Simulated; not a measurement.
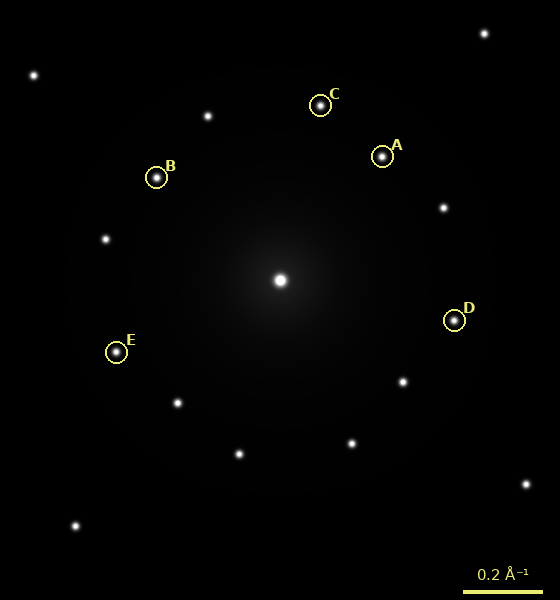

The pattern is a kinematic simulation for 300 kV electrons (no multiple scattering; isotropic B = 0.8 Å²). The zone axis points towards the electron source and the pattern is seen from the source side.

The sample is Rh, space group Pm-3n (No. 223), a = 4.918 Å. Structure: the end point of a relaxation with DFT, RPBE, plane waves (420 eV) with PAW, scalar-relativistic; the starting structure was generated, so it need not be a known form of this composition.

Spot A is indexed -2 0 0 and spot B 0 -2 0.

Question: What are the indices of the remaining marked spots?

Answer: C = A + (1/2)B = -2 -1 0 (d = 2.199 Å). D = (1/2)A − B = -1 2 0 (d = 2.199 Å). E = −A + (1/2)B = 2 -1 0 (d = 2.199 Å).

Question: Give [uvw].

Answer: The cross product of A and B is parallel to [001]; every spot obeys hu + kv + lw = 0.

Cost: the RPBE relaxation behind this (8 atoms in its input) took 18 s of wall time on 4 threads of Arm Neoverse V1, with a peak memory of 0.59 GiB. The host was shared, and the program was a development build.
